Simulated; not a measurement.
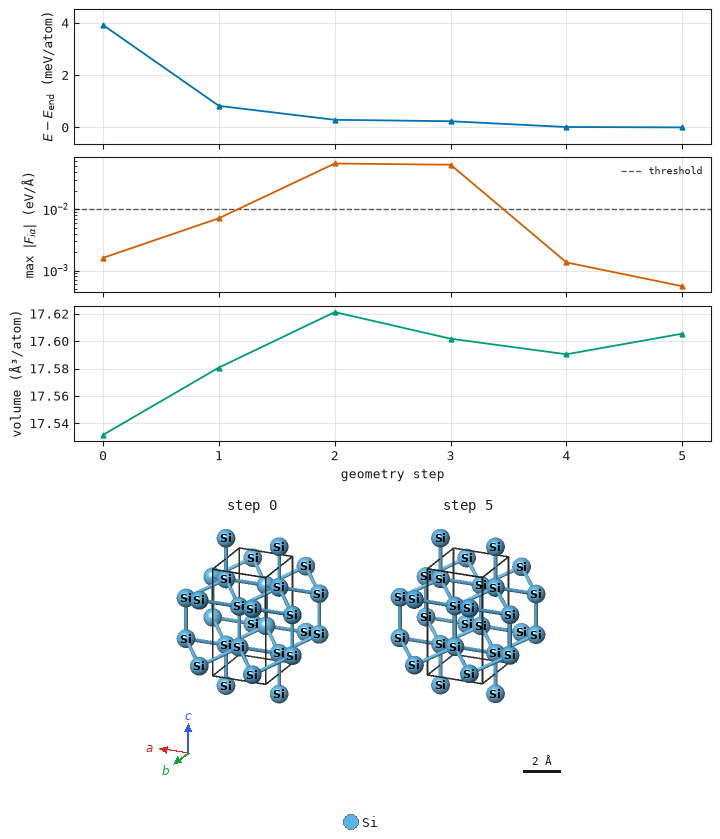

First and last geometry of a relaxation of a crystal of Si (a generated structure, set up in Immm), with the history of the run. The picture is a ball-and-stick view of the conventional cell (2 times the calculation's cell), seen from a free direction. Lengths and directions refer to the drawn axes.

Computed with DFT PBE, scalar-relativistic, plane waves, PAW. Settings: plane-wave cutoff 420 eV; k-point mesh 24 × 24 × 24; occupations gaussian; smearing width 0.1 eV; no spin polarisation; cell and atoms relaxed; force threshold 0.01 eV/Å; at most 80 steps.

Question: Read the history and describe the run.

Answer: The run was cut off at its time limit before it had confirmed the relaxation, so the last structure need not be the relaxed one. No atom moves by more than 0.005 Å relative to the cell. The drawn cell changes as follows: a 3.169 → 3.278 Å (+3.4 %), b 3.563 → 3.472 Å (−2.6 %), c 6.211 → 6.188 Å (−0.4 %); the volume changes by +0.4 %. Bond angles that change, for instance: Si–Si–Si 78.9° → 82.1°, Si–Si–Si 91.1° → 88.1°. The space group stays Immm (No. 71). Over 5 geometry steps the energy falls by 3.9 meV per atom. The largest force component goes from 0.0016 to 0.00056 eV/Å. The pressure goes from 0.11 to 0.00 GPa.

| step | E − E(0), meV/atom | largest force component, eV/Å | pressure, GPa | volume, Å³/atom |
| --- | --- | --- | --- | --- |
| 0 | 0.00 | 0.0016 | 0.11 | 17.532 |
| 1 | -3.09 | 0.0071 | 0.00 | 17.581 |
| 2 | -3.62 | 0.0555 | 0.00 | 17.621 |
| 3 | -3.68 | 0.0529 | -0.04 | 17.602 |
| 4 | -3.90 | 0.0014 | 0.10 | 17.590 |
| 5 | -3.91 | 0.0006 | 0.00 | 17.605 |

Run time: the PBE cell relaxation behind this (2 atoms in its input) was stopped at its time limit after 3.3 min of wall time on one thread of Arm Neoverse V2, with a peak memory of 0.96 GiB. The command was `dft run input.yaml --threads 1 --pin off --max-ram 2560MiB --backend cpu --events-out ev --progress --plain --runs-dir out`. The host was shared, so the time is rough. The program was a development build.
